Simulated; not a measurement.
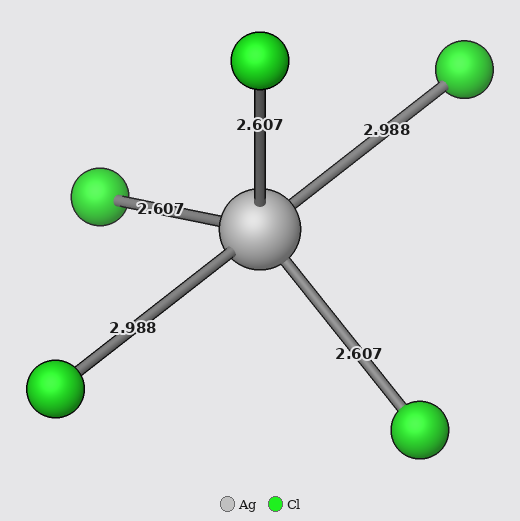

The surroundings of site Ag1 (at 0.333, 0.667, 0.250) in AgCl in space group P6_3/mmc, with bond lengths in Å.

Origin of the cell: the end point of a relaxation with DFT, PBE, plane waves, PAW; the starting structure was generated, so it need not be a known form of this composition.

```
CELL_PARAMETERS angstrom
4.51532 0.00000 0.00000
-2.25766 3.91038 0.00000
0.00000 0.00000 5.97509
ATOMIC_POSITIONS crystal
Ag 0.33333 0.66667 0.25000
Ag 0.66667 0.33333 0.75000
Cl 0.66667 0.33333 0.25000
Cl 0.33333 0.66667 0.75000
```

Bond valence s = exp((R0 − d)/b), R0 fitted to published crystal structures with b = 0.37 Å; R0 in Å: Ag+–Cl 2.090.

### Calculate the bond-valence sum of Ag1 from the bonds drawn.

3 × 0.247 + 2 × 0.088 = 0.92 v.u., against a formal valence of 1: a close match.

### And over the whole structure?

| site | x, y, z | formal valence | bond-valence sum | difference |
| --- | --- | --- | --- | --- |
| Ag1 | 0.333, 0.667, 0.250 | +1 | 0.92 | -0.08 |
| Cl1 | 0.667, 0.333, 0.250 | −1 | 0.92 | -0.08 |

These sums include all anions within 5 Å. The global instability index (root mean square of the differences over all atoms) is 0.08 v.u.: little strain. Cells relaxed with PBE tend to have slightly long bonds, which would lower such sums; a cell held at other lengths needn't follow.

Time and hardware: the PBE relaxation behind this (4 atoms in its input) took 28 s (wall time) on 2 threads (processor not recorded). The program was a development build.
